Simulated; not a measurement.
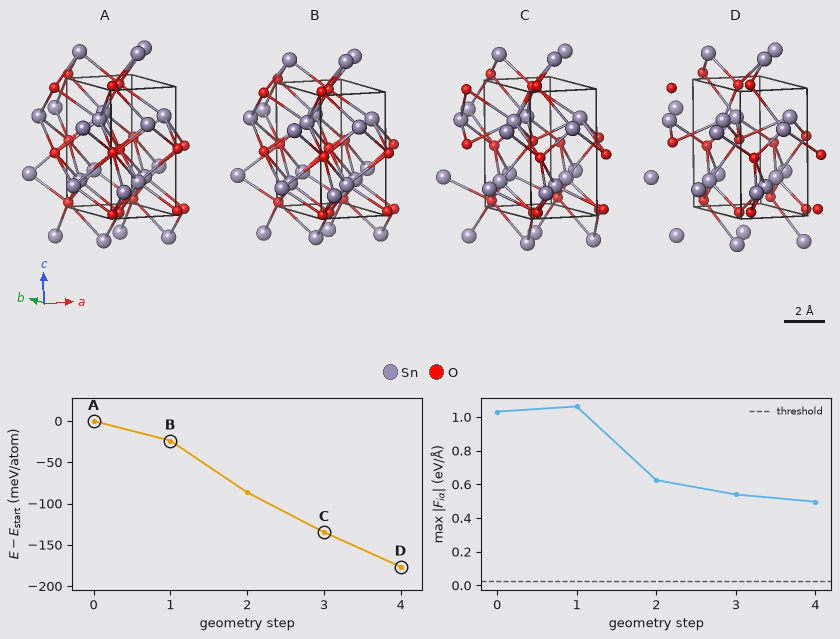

Frames of a relaxation of a crystal of SnO (a generated structure, set up in P1) (coarse preliminary run), marked on the history of the run. Style: ball-and-stick. Shown: the cell of the calculation, slightly off an axis.

All numbers below come from DFT PBE, scalar-relativistic, plane waves, PAW. Set-up: plane-wave cutoff 420 eV; k-point mesh 6 × 4 × 4; occupations gaussian; smearing width 0.2 eV; no spin polarisation; cell and atoms relaxed; force threshold 0.025 eV/Å; at most 60 steps.

### Describe the path.

The run was cut off at its time limit before the relaxation converged, so the last structure is only a point on the way. The atom that moves furthest relative to the cell is an O atom (0.72 Å roughly along [−3 0 2]). Largest moves by element: O 0.72 Å, Sn 0.32 Å. Cell: a 3.483 → 3.572 Å (+2.5 %), b 5.882 → 6.091 Å (+3.6 %), c 6.501 → 6.451 Å (−0.8 %), α 89.8° → 90.0°, β 89.2° → 90.0°, γ 91.5° → 93.1°. Volume +5.2 %. Some distances before and after: O–Sn 2.471 → 3.304 Å, O–Sn 2.653 → 3.287 Å, O–Sn 2.461 → 3.086 Å, O–Sn 2.651 → 2.051 Å. Near contacts open: O–Sn (2.47 → 3.30 Å). Bond angles that change, for instance: Sn–O–Sn 99.1° → 117.8°, O–Sn–O 84.4° → 91.4°, O–Sn–O 85.8° → 81.4°. The space group stays P1 (No. 1). The energy falls by 176 meV per atom in 4 geometry steps. The largest force component goes from 1 to 0.5 eV/Å. Pressure: −0.70 GPa at the start and 1.01 GPa at the end. The run took 5.8 min on 1 thread of Arm Neoverse N1 (shared host), peak memory 0.5 GiB. From step 0 to 1: an O atom moves most (0.19 Å), volume −4.0 %, energy −23.6 meV per atom. From step 1 to 3: an O atom moves most (0.40 Å), volume +5.3 %, energy −111 meV per atom. From step 3 to 4: O atoms move most (0.20 Å), volume +4.1 %, energy −41.8 meV per atom.

```
step  E − E(0), meV/atom  largest force component, eV/Å  pressure, GPa  volume, Å³/atom
   0                0.00                         1.0326          -0.70           16.642
   1              -23.65                         1.0630           3.13           15.982
   2              -86.33                         0.6257           0.60           16.469
   3             -134.56                         0.5404           0.76           16.825
   4             -176.37                         0.4973           1.01           17.516
```
